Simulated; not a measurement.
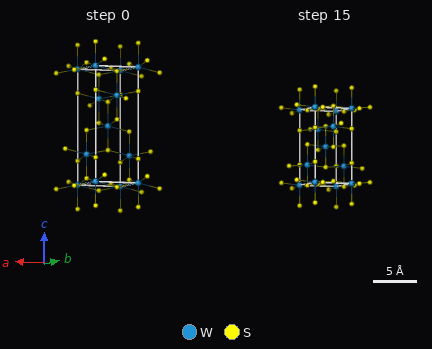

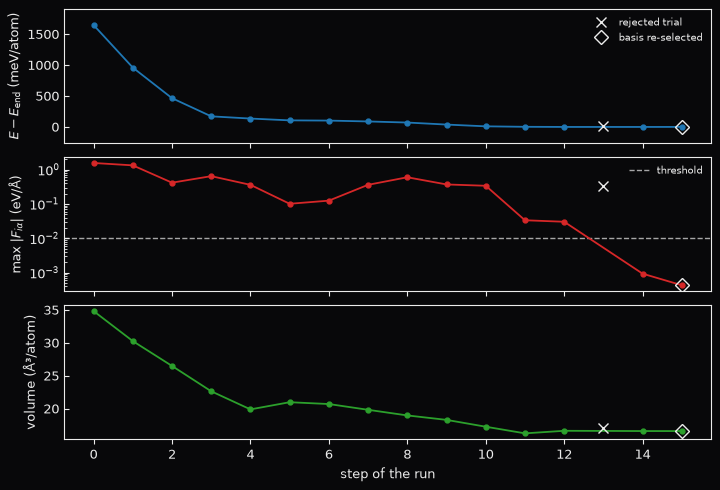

First and last geometry of a relaxation of a crystal of WS₂ (built on the anatase type), with the history of the run. Style: ball-and-stick. Shown: the conventional cell (2 times the calculation's cell), from a free direction. Lengths and directions refer to the drawn axes.

These are results of DFT, PBEsol, plane waves, PAW, not measurements.

Input
```yaml
crystal:
  lattice:
    - [-2.75064258, 2.75064258, 6.9041128758]
    - [2.75064258, -2.75064258, 6.9041128758]
    - [2.75064258, 2.75064258, -6.9041128758]
  atoms:
    - { symbol: W, position: [0.75, 0.25, 0.5] }
    - { symbol: W, position: [0.0, 0.0, 0.0] }
    - { symbol: S, position: [0.542, 0.042, 0.5] }
    - { symbol: S, position: [0.792, 0.792, 0.0] }
    - { symbol: S, position: [0.208, 0.208, 0.0] }
    - { symbol: S, position: [0.958, 0.458, 0.5] }
kpoints:
  mp_grid: { grid: [6, 6, 6] }
hamiltonian:
  xc: pbesol
scf:
  occupations: { method: fermi_dirac, width: 0.03 }
relax:
  f_tol: 0.01
  cell: {}
  max_steps: 120
output:
  write_density: true
  write_potential: true
  elf: true
  volumetric_format: npy
```

Run as
```bash
dft run input.yaml --threads 2 --pin off --max-ram 2211MiB --backend cpu --events-out ev --progress --plain --runs-dir out
```

Did the run converge, and what did it change?

It converged. The largest moves relative to the cell, 0.57 Å, are those of S3, S4, S5 and S6. S6 goes along +c. W stays in place. Cell: a = b 5.501 → 4.715 Å (−14.3 %), c 13.808 → 8.959 Å (−35.1 %). Volume −52.3 %. Among the contacts that change: W1–S4 2.811 → 2.366 Å, W1–S3 2.872 → 2.438 Å. Bond angles that change, for instance: W1–S6–W2 101.9° → 85.2°, S3–W2–S5 78.1° → 94.8°, S3–W2–S4 101.9° → 85.2°. The space group stays I4_1/amd (No. 141). The energy falls by 1647 meV per atom in 13 accepted moves (15 points after the start). The largest force component goes from 1.6 to 0.00043 eV/Å. Pressure: −21.06 GPa at the start and −0.01 GPa at the end. The line search rejected the trial step at point 13 of the run, counted from 0. The SCF was repeated once at an unchanged geometry on a basis and grid sized afresh for the cell, which shifted the energy by 0.6 meV per atom at most.

Time and hardware: the PBEsol relaxation behind this (6 atoms in its input) needed 3.6 min of wall time on 2 threads of Intel Xeon at 2.5 GHz (Skylake/Cascade Lake), with a peak memory of 0.64 GiB. The host was shared with other jobs. The program was a development build.
